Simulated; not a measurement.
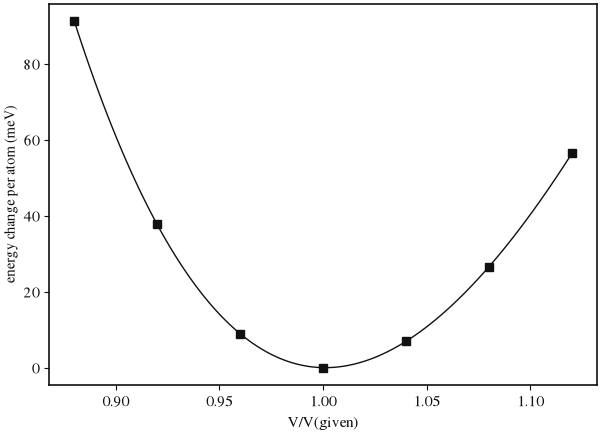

The plot gives the computed energy change per atom against V/V(given).

Computed with an electronic-structure code: plane-wave DFT, scalar-relativistic PAW made under PBE with cores redone for the functional, no dispersion; the given relaxed cell is scaled uniformly, energy at zero smearing counts from the unscaled cell, pressure at the given Fermi-Dirac smearing is positive in compression. Level: RPBE, no spin polarisation.

### For which of these solids was it computed?
A. Bi, P6_3/mmc (No. 194), 32.5 Å³/atom
B. Tl, Fm-3m (No. 225), 33.5 Å³/atom
C. Ta, Fm-3m (No. 225), 19.2 Å³/atom

A, Bi: energy change per atom from 0.00 meV to 91.30 meV, V0 32.56 Å³/atom, B0 48.4 GPa. The others give: Ta, energy change per atom from 0 meV to 192 meV, V0 19.15 Å³/atom, B0 183 GPa; Tl, energy change per atom from 0.00 meV to 37.85 meV, V0 33.41 Å³/atom, B0 20.2 GPa.

Time and hardware: 21 timed runs behind this (RPBE equation of state) took 0.73 to 6.5 s of wall time each (median 1.1 s), on 2 threads (processor not recorded). The program was a development build.
